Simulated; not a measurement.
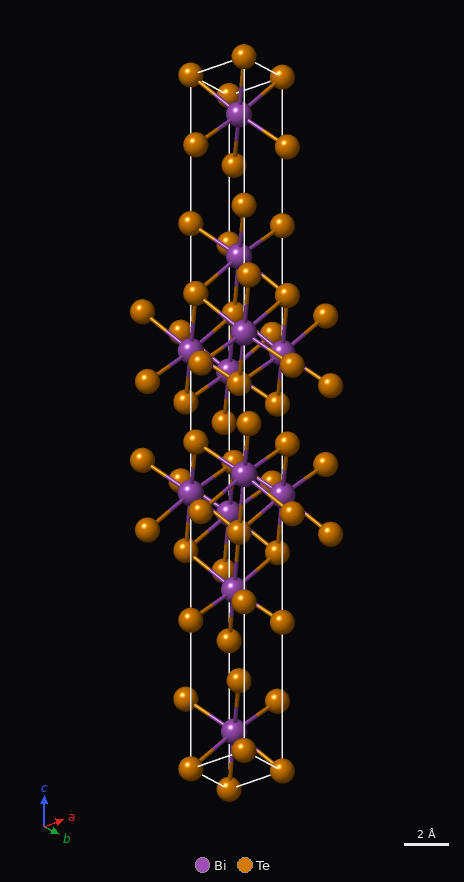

View from a general direction, drawn as a ball-and-stick model. The outline marks the conventional unit cell. Some atoms of the next cells are drawn as well.

Bi₂Te₃, space group R-3m (No. 166), a = 4.22 Å, b = 4.22 Å, c = 32.80 Å, α = 90.00°, β = 90.00°, γ = 120.00°.

The numbers come from DFT, PBE, plane waves, PAW, using plane waves up to 420 eV, k-points about 0.22 Å⁻¹ apart, Fermi-Dirac smearing of 0.02 eV, no spin polarisation.

Question: What is the band gap, if any?

Answer: A semiconductor at this level, with a gap of 0.63 eV, indirect; the smallest direct gap is 0.79 eV.

Question: What is the computed pressure?

Answer: The computed pressure is 3.7 GPa (compressed: it would expand). The stress isn't hydrostatic: its largest component is 4.6 GPa in size.

The cell started as a structure type filled with these elements by a generator (whether the compound takes this form wasn't checked). The cell was then strained or its atoms displaced on purpose. It was run through an electronic-structure code as a DFT input.

Run time: the PBE single point behind this (5 atoms in its input) took 10 s (wall time) on 2 threads of AMD EPYC 7R13 (Zen 3), with a peak memory of 0.86 GiB. The host was shared, so the time is rough. The program was a development build.
